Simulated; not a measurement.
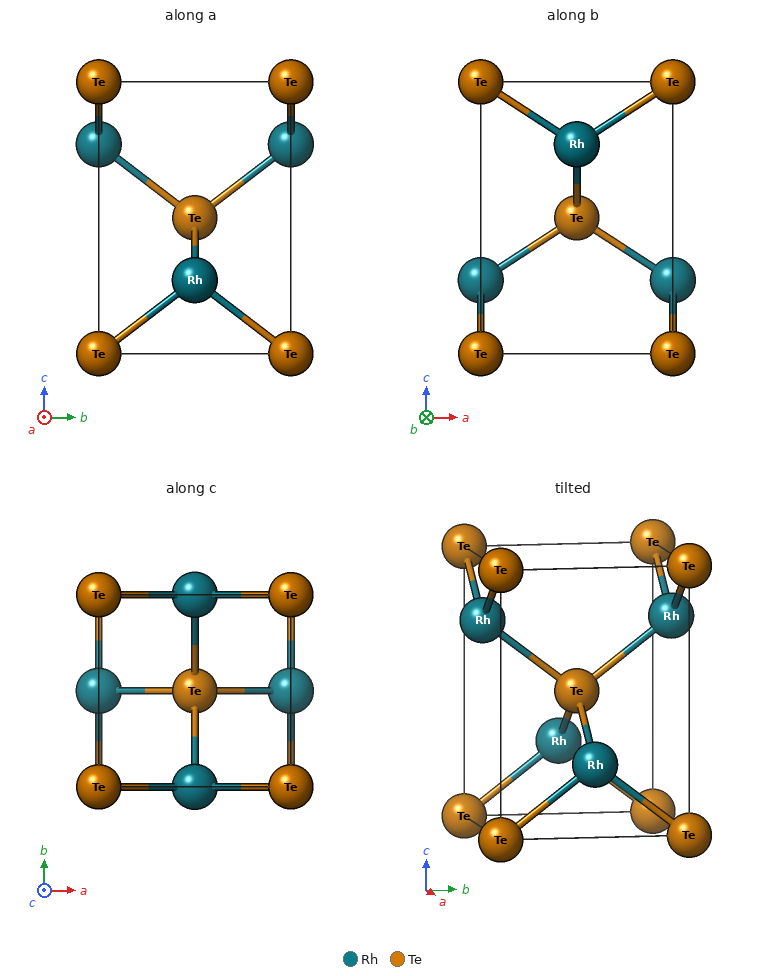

Structure drawing (ball-and-stick), viewed along the a axis, along the b axis, along the c axis and slightly off an axis. One conventional unit cell is framed, with atoms on its boundary repeated.

Lattice parameters: a = 4.1513 Å, b = 4.1513 Å, c = 5.8708 Å, α = 90.000°, β = 90.000°, γ = 90.000°.

**Record the structure as a CIF with its space group and independent sites, with free fractional coordinates to two decimals.**

```cif
data_structure
_symmetry_space_group_name_H-M 'I m m 2'
_symmetry_Int_Tables_number 44
_cell_length_a 4.1513
_cell_length_b 4.1513
_cell_length_c 5.8708
_cell_angle_alpha 90.000
_cell_angle_beta 90.000
_cell_angle_gamma 90.000
_cell_volume 101.17
loop_
_atom_site_label
_atom_site_type_symbol
_atom_site_symmetry_multiplicity
_atom_site_Wyckoff_symbol
_atom_site_fract_x
_atom_site_fract_y
_atom_site_fract_z
_atom_site_occupancy
Rh1 Rh 2 b 0.00 0.50 0.27 1
Te1 Te 2 a 0.00 0.00 0.00 1
```

Source of the structure: a structure type filled with these elements by a generator (whether the compound takes this form wasn't checked). The cell was then strained or its atoms displaced on purpose. The program was used for an electronic-structure calculation on it.

At this level of theory the run's own cell isn't at rest (force components up to 1.3 eV/Å), so its distances can differ from those at equilibrium, the more so the softer the solid.

Timing: the r2SCAN single point behind this (2 atoms in its input) took 25 s of wall time on 2 threads of Arm Neoverse V2, with a peak memory of 0.63 GiB. Launch command: `dft run input.yaml --threads 2 --pin off --max-ram 2662MiB --backend cpu --events-out ev --progress --plain --runs-dir out`. The host was shared with other jobs. The program was a development build.
